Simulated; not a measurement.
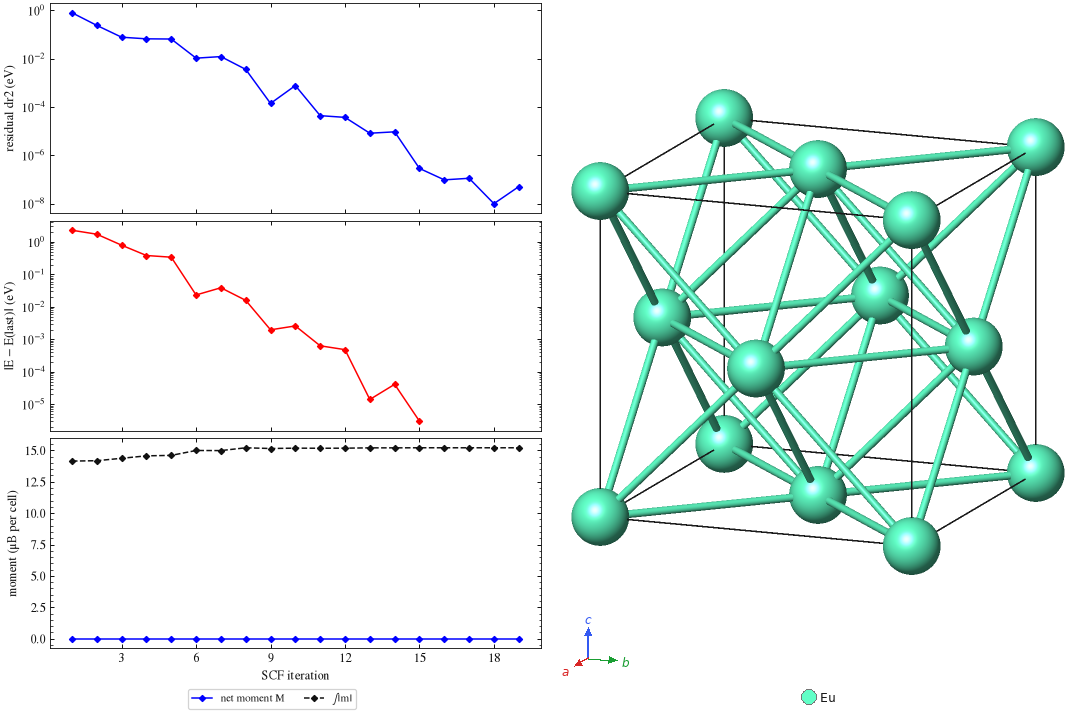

Beside the plot: the structure in its conventional cell.

The plot shows the SCF iterations of a calculation: density residual dr2, distance of the Harris–Foulkes energy from its last value, magnetic moments. Energy differences below 3 × 10⁻⁶ eV aren't drawn. dr2 is the charge part; the magnetisation has a residual of its own.

Program: an electronic-structure code.

```
crystal:
  lattice:
    - [0.0, 2.7702881102, 2.7702881102]
    - [2.7702881102, 0.0, 2.7702881102]
    - [5.5405762204, 5.5405762204, 0.0]
  atoms:
    - { symbol: Eu, position: [0.0, 0.0, 0.0], spin: 7.0 }
    - { symbol: Eu, position: [0.0, 0.0, 0.5], spin: -7.0 }
basis:
  ecutwfc: 500
  ecutrho_ratio: 4
kpoints:
  mp_grid: { grid: [14, 14, 7] }
hamiltonian:
  xc: r2scan
scf:
  occupations: { method: gaussian, width: 0.05 }
output:
  forces: true
  stress: true
  eigenvalues: true
  populations: true
magnetization:
  spin_polarized: true
```

Was self-consistency reached?

Answer. Converged, in 19 iterations. The residual falls unevenly and jumps up by a factor of two or more twice on the way down. The state reached needn't be the lowest one.

What is the residual at the start and at the end?

Answer. It starts near 0.8 and ends near 5 × 10⁻⁸ eV.

How do the moments develop?

Answer. The net moment stays at 0.00 μB per cell. ∫|m| ends at 15.2 μB, so the local moments cancel.

Time and hardware: the r2SCAN single point behind this (2 atoms in its input) took 51 s on 2 threads (processor not recorded). The program was a development build.
